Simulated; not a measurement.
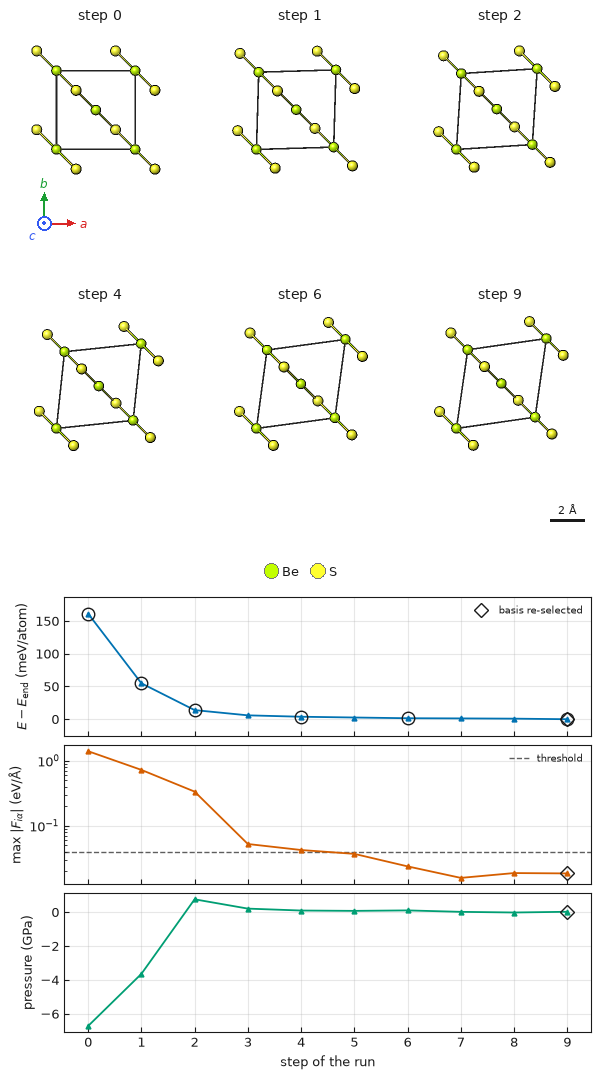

Frames of a relaxation of crystalline BeS (a generated structure, set up in Cmme) (coarse preliminary run), marked on the history of the run. The picture is a ball-and-stick view of the cell of the calculation, seen along the c axis.

Method: DFT PBE, scalar-relativistic, plane waves, PAW. Settings: plane-wave cutoff 420 eV; k-point mesh 4 × 4 × 4; occupations gaussian; smearing width 0.1 eV; no spin polarisation; cell and atoms relaxed; force threshold 0.04 eV/Å; at most 70 steps.

**What happens along the run?**

Over 8 accepted moves (9 points after the start) the energy falls by 161 meV per atom. Largest force component: 1.4 eV/Å at the start, 0.019 eV/Å at the end. Pressure: −6.71 GPa at the start and 0.03 GPa at the end. The SCF was repeated once at an unchanged geometry on a basis and grid sized afresh for the cell, which shifted the energy by 0.9 meV per atom at most. The largest moves relative to the cell, 0.049 Å, are those of S atoms. Be stays in place. The drawn cell changes as follows: a = b 4.704 → 4.745 Å (+0.9 %), c 4.704 → 5.210 Å (+10.7 %), γ 90.0° → 73.7°; the volume changes by +8.1 %. Near-neighbour distances that change, for instance: Be–S 2.037 → 1.896 Å. Among the angles between lasting bonds that change: Be–S–Be 109.5° → 97.2°. The space group stays Cmme (No. 67). Energy changes below include the shifts from bases selected anew. From step 0 to 1: volume −4.3 %, energy −106 meV per atom. From step 1 to 2: volume −4.1 %, energy −41.0 meV per atom. From step 2 to 4: S atoms move most (0.06 Å), volume +2.8 %, energy −10.1 meV per atom. From step 4 to 6: S atoms move most (0.05 Å), volume +9.4 %, energy −2.3 meV per atom. From step 6 to 9: S atoms move most (0.04 Å), volume +4.7 %, energy −1.5 meV per atom.

The PBE cell relaxation behind this (4 atoms in its input) needed 17 s of wall time on one thread of Arm Neoverse V2, with a peak memory of 0.34 GiB. Command: `dft run input.yaml --threads 1 --pin off --max-ram 2048MiB --backend cpu --events-out ev --progress --plain --runs-dir out`. The host was shared, so the time is rough. The program was a development build.
